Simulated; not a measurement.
# Single-point calculation, with input and output: Cl

- system: Cl (P6₃/mmc, 2 atoms in the cell)
- method: DFT, LDA, all-electron LAPW, no spin polarisation

Some settings of this run were made unusual or wrong on purpose.

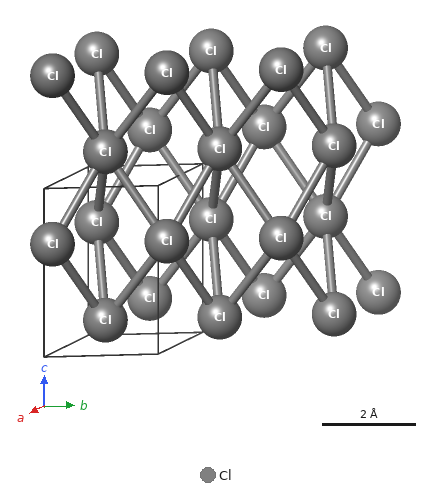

*The structure (ball-and-stick view of the cell of the calculation, repeated 2 × 3 × 2, seen slightly off an axis). An atom can appear more than once, as a periodic image.*

Input
```yaml
crystal:
  lattice:
    - [2.5028999274, 0.0, 0.0]
    - [-1.2514499637, 2.1675749203, 0.0]
    - [0.0, 0.0, 3.7353848629]
  atoms:
    - { symbol: Cl, position: [0.3333333333, 0.6666666667, 0.25] }
    - { symbol: Cl, position: [0.6666666667, 0.3333333333, 0.75] }
kpoints:
  mp_grid: { grid: [15, 15, 8] }
scf:
  occupations: { method: fixed }
  max_iter: 100
hamiltonian:
  xc: lda
  pseudopotentials: { kind: all_electron, lapw: { basis_error: 0.001 } }
output:
  forces: true
  stress: true
  eigenvalues: true
  populations: true
```

Run as:
```bash
dft run input.yaml --threads 1 --pin off --max-ram 2048MiB --backend cpu --events-out ev --progress --plain --runs-dir out
```

Log
```
Cl: projections on atomic orbitals take those of the free atom 1s2 2s2 2p6 3s2 3p5, of charge +0.00 (hamiltonian.pseudopotentials.projection_atoms)
LAPW: plane waves up to 7.800 Å⁻¹, error target 1.0e-3 eV per atom; small_component_spin mean_spin; Cl in spheres of 1.181 Å, 15 of its electrons in bands, Dirac shells [] (how accurate: hamiltonian.pseudopotentials.lapw.basis_error, Limitations)
Engine: dft, aarch64-unknown-linux-gnu
Pseudopotentials: kind: all_electron
Pseudopotential: Cl, LAPW, valence charge 15, lapw/all_electron/scalar/gaussian/Cl, Koelling and Harmon's equation, gaussian nucleus
Functional definition: SPW92
  exchange = slater_x
  correlation = pw_c
davidson cushion auto → on  (no smearing: the cushion is to keep the highest requested band from converging to the state above it; pin scf.eigensolver.cushion to override)
Crystal: 2 atoms, lattice volume = 20.265 Å³
Basis set: ecut = 231.81905336057065 eV, 159 PW (Γ), exchange–correlation at level 2
Bands: 19, of which v1, the nominal top of the filled ones, is band 15 counted from 1 (14 counted from 0)
Symmetry: 24 space group operations
Space group: P63/mmc (ITA 194), of the structure as read, at distance tolerance 2.7e-5 Å
k-points: 135 of 1800
Non-local potential: Cl, projectors of the file, none
Initial density: superposition of atomic densities (chi_scale 0.1, normalization cell)
Initial wavefunctions: plane waves of lowest kinetic energy (no species holds an atomic orbital)
Functional: x = slater, c = lda
iter 1 solved again at ethr=1.34e-4 eV; its pass at ethr=1.00e-1 eV (dr2=4.01e-2 eV) is discarded
SCF iter   1: F=—  HF=-25039.055071 eV  |F-HF|=—  |Δ(HF+E_count)|=         —  Δρ=2.00e-2  dr2=4.00e-2  ethr=1.34e-4  ⟨swp⟩=3.2  Hψ=18313  notcnv=0
preconditioner: auto → none  [insulator: Δε(μ)=0.338 eV  Ē_g=17.004 eV  n_scr=8 (ndim 8)  ℏωp=30.9 eV  f_vac=0.000  ε∞_Penn≈4.3]
SCF iter   2: F=—  HF=-25038.999630 eV  |F-HF|=—  |Δ(HF+E_count)|=   5.54e-2  Δρ=7.85e-3  dr2=6.07e-3  ethr=1.33e-4  ⟨swp⟩=2.9  Hψ=8053  notcnv=0
iter 3 solved again at ethr=7.59e-7 eV; its pass at ethr=2.02e-5 eV (dr2=2.28e-4 eV) is discarded
SCF iter   3: F=—  HF=-25038.995726 eV  |F-HF|=—  |Δ(HF+E_count)|=   3.90e-3  Δρ=1.46e-3  dr2=2.27e-4  ethr=7.59e-7  ⟨swp⟩=2.0  Hψ=13766  notcnv=0
SCF iter   4: F=—  HF=-25038.995787 eV  |F-HF|=—  |Δ(HF+E_count)|=         —  Δρ=1.26e-4  dr2=1.47e-6  ethr=7.58e-7  ⟨swp⟩=2.0  Hψ=7830  notcnv=0
the basis was enlarged: its passes take 49.4 KiB over the memory plan, 1 of 1 planned eigensolver slots
SCF iter   5: F=—  HF=-25038.995786 eV  |F-HF|=—  |Δ(HF+E_count)|=   8.69e-7  Δρ=2.39e-5  dr2=5.11e-8  ethr=4.91e-9  ⟨swp⟩=3.0  Hψ=8233  notcnv=0
SCF iter   6: F=-25038.995786 eV  HF=-25038.995786 eV  |F-HF|=4.73e-11  |Δ(HF+E_count)|=   6.06e-8  Δρ=5.76e-7  dr2=3.38e-11  ethr=1.70e-10  ⟨swp⟩=3.0  Hψ=8100  notcnv=0
SCF 1 converged in 6 iterations: F = -25038.995786 eV  dr2 = 3.38e-11
```

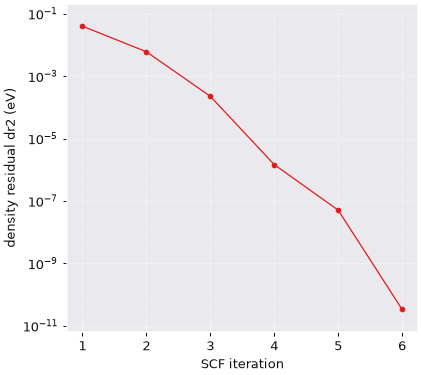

*Convergence of the self-consistent field: density residual dr2 against the SCF iteration.*

The residual falls at every step.

```
WARN: a fill by count may have filled part of one level: at k-index 3 the highest filled band, 19.734301 eV, and the lowest empty band, 19.734301 eV, stand 3.553e-15 eV apart, within the solve's uncertainty, 3.162e-4 eV. If they are one level, whatever splits it, however little, can move the result. A smearing (`scf.occupations.method` with a `width`) well over the split that the run's distortions make, where the deck can take one, can fill the level evenly. On an open shell (a free atom, a radical) an even fill, a smearing's or one that the run's symmetry operations hold, can lie tenths of an eV above a state that splits the level, and an energy difference taken against it is then off by as much. To look for that state on an open shell, re-run with `crystal.symmetry.detect: false`, without `crystal.symmetry.time_reversal: true` (on a non-collinear deck from a starting moment too), where the deck allows it, and compare the energies; that run can end on one of several states, or fail to converge. If the gap is true, a tighter SCF threshold (`scf.convergence.dr2_threshold`, or `saddle.dr2_threshold`, `phonons.dr2_threshold` by `fd` or `hamiltonian.hubbard.lr.dr2_threshold` where that key governs the SCF) lowers that uncertainty; where it stays it is the eigensolver's: a larger `scf.n_extra_bands` or, on support functions, `scf.eigensolver.kind: davidson` lowers it. See `scf.occupations.method`, Limitations, in the input reference
SCF converged after 6 iterations
Free energy (F): -25038.995786 eV
Harris-Foulkes:  -25038.995786 eV  (|F-HF|=4.73e-11)
Internal energy: -25038.995786 eV  (E = F + TS)
E sigma→0 (E₀):  -25038.995786 eV
Fermi energy:    20.631296 eV
--- Per-component energies (eV) ---
  E_band       = -2795.055464
  E_kinetic    = 25201.642706
  E_xc         = -1471.617081
  E_electrostatic = -48769.021410  (all electrons and nuclei)
  E_smearing   = -0.000000  (= −TS)
  E_closure    = 0.000000  (closes the sum)
  E_atoms      = -25040.823517  (free atoms, spherical and without spin; not in F)
  Σ components = -25038.995786   (vs F -25038.995786, Δ=0.00e0)
  Basis errors (estimates in eV, not in F): energy 3.7e-4 per atom: plane waves 3.3e-4 (1.8e-4 summed), levels above the bands 0.0e0, relativity 1.4e-9, radial functions 4.2e-5, core shells 6.3e-11; eigenvalues (radial functions only) 6.6e-6; not estimated: angular momenta, meshes, grids; target (lapw.basis_error) 1.0e-3; muffin-tin radii Cl 1.181 Å
--- Forces (eV/Å), atoms counted from 1 ---
  atom   1  Cl    -0.00000000     0.00000000     0.00000000
  atom   2  Cl     0.00000000    -0.00000000     0.00000000
  max |Σ_I F_I| component: 9.25e-18 eV/Å
--- Stress (GPa, compression-positive) ---
      157.277731      -0.000000       0.000000
       -0.000000     157.277731       0.000000
        0.000000       0.000000     104.347375
  P = ⅓ Tr σ = 139.6343 GPa (1396.343 kbar)
--- Band table (eV; the first three rows and the last of 135) ---
  k-point 0: bands = ["-228.1660", "-228.1658", "-168.1163", "-168.1154", "-168.0067", "-168.0067", "-168.0065", "-168.0065", "-5.4426", "2.3879", "6.0051", "17.9813", "17.9813", "20.4775", "20.4775", "22.4333", "26.3867", "30.1570", "30.1570"]
  k-point 1: bands = ["-228.1660", "-228.1658", "-168.1163", "-168.1155", "-168.0067", "-168.0067", "-168.0065", "-168.0065", "-5.2928", "1.3944", "7.2351", "18.0724", "18.0724", "20.3945", "20.3945", "21.7938", "26.5296", "29.6788", "29.6788"]
  k-point 2: bands = ["-228.1660", "-228.1658", "-168.1162", "-168.1156", "-168.0067", "-168.0067", "-168.0065", "-168.0065", "-4.8444", "-0.2394", "9.5667", "18.3363", "18.3363", "20.0762", "20.1417", "20.1417", "26.9539", "29.1012", "29.1012"]
  k-point 134: bands = ["-228.1659", "-228.1659", "-168.1159", "-168.1159", "-168.0068", "-168.0068", "-168.0068", "-168.0068", "2.7793", "2.7793", "7.7958", "7.7958", "9.9698", "9.9698", "19.6571", "19.6571", "28.5501", "28.5501", "30.5039"]
--- Löwdin populations: 2 sites ---
  site symbol       q [e]
     0     Cl     16.8514
     1     Cl     16.8514
  spilling = 0.008743 (of n_electrons = 34.000000)
```

File populations.tsv
```
# site	symbol	l	j	q
# orbitals = lowdin
# n_electrons = 34.000000
# spilling = 0.008743
# projection_atom_Cl: 1s2 2s2 2p6 3s2 3p5
0	Cl	0_1S	-	1.999990
0	Cl	0_2S	-	1.999859
0	Cl	0_3S	-	1.977099
0	Cl	1_2P	-	5.999861
0	Cl	1_3P	-	4.874566
1	Cl	0_1S	-	1.999990
1	Cl	0_2S	-	1.999859
1	Cl	0_3S	-	1.977099
1	Cl	1_2P	-	5.999861
1	Cl	1_3P	-	4.874566
```

What the run reported

| quantity | value |
| --- | --- |
| outcome | converged |
| space group (tolerance 0.01 Å) | P6₃/mmc (194) |
| electrons in bands | 30 |
| free energy | −25038.9958 eV |
| Fermi energy | 20.631 eV |
| pressure | 139.63 GPa |
| largest force (length of the vector) | under 0.001 eV/Å |
| hardware | 1 thread of Arm Neoverse V1, 112 GiB of memory available, shared host |
| wall time | 13 s |
| peak memory | 0.31 GiB |

A setting was made wrong on purpose: fixed occupations whatever the gap (`scf.occupations`). Fixed occupations are valid only where a gap stays open. The run converged all the same; its numbers are those of the faulty input and shouldn't be used. Notes on the run: filled and empty bands overlap.
